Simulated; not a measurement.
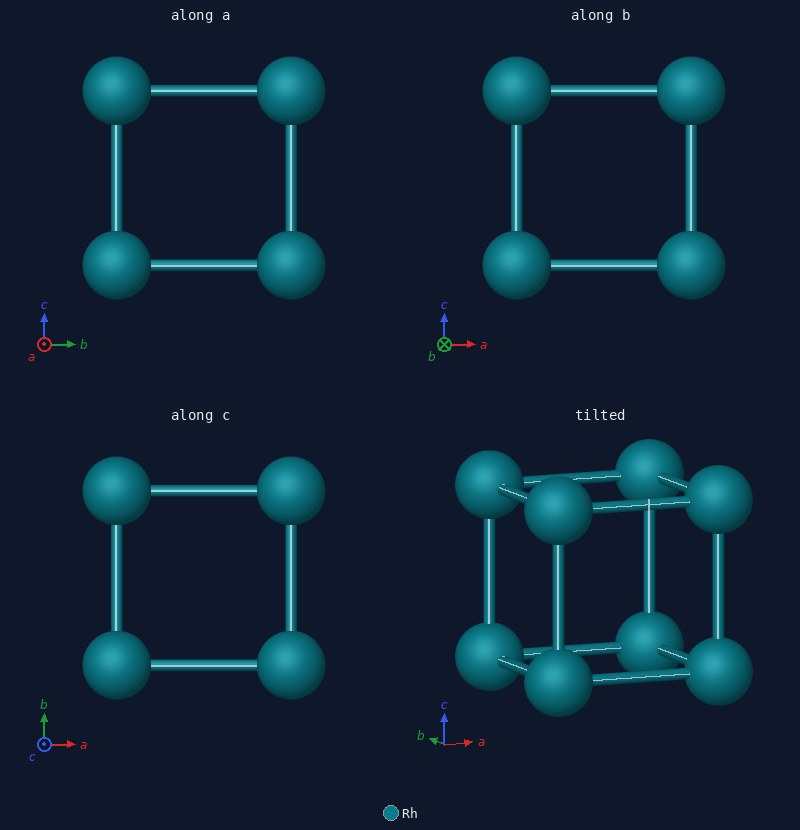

This ball-and-stick model is shown along the a axis, along the b axis, along the c axis and slightly off an axis. One conventional unit cell is framed, with atoms on its boundary repeated.

Lattice parameters: a = 2.5358 Å, b = 2.5358 Å, c = 2.5358 Å, α = 90.000°, β = 90.000°, γ = 90.000°.

> Express the structure as a CIF with its space group and independent sites.

```cif
data_structure
_symmetry_space_group_name_H-M 'P m -3 m'
_symmetry_Int_Tables_number 221
_cell_length_a 2.5358
_cell_length_b 2.5358
_cell_length_c 2.5358
_cell_angle_alpha 90.000
_cell_angle_beta 90.000
_cell_angle_gamma 90.000
_cell_volume 16.31
loop_
_atom_site_label
_atom_site_type_symbol
_atom_site_symmetry_multiplicity
_atom_site_Wyckoff_symbol
_atom_site_fract_x
_atom_site_fract_y
_atom_site_fract_z
_atom_site_occupancy
Rh1 Rh 1 a 0.0000 0.0000 0.0000 1
```

Provenance: a structure type filled with this element by a generator (whether the element takes this form wasn't checked). Earlier steps of the study may have refined or changed the cell and positions. It was run through an electronic-structure code as a DFT input.

Cost: a run of the calculation behind this took 4.5 s (wall time) on 2 threads of Arm Neoverse V2, with a peak memory of 0.34 GiB. Command: `dft run input.yaml --threads 2 --pin off --max-ram 6144MiB --backend cpu --events-out ev --progress --plain --runs-dir out`. The host was shared, so the time is rough. The program was a development build.
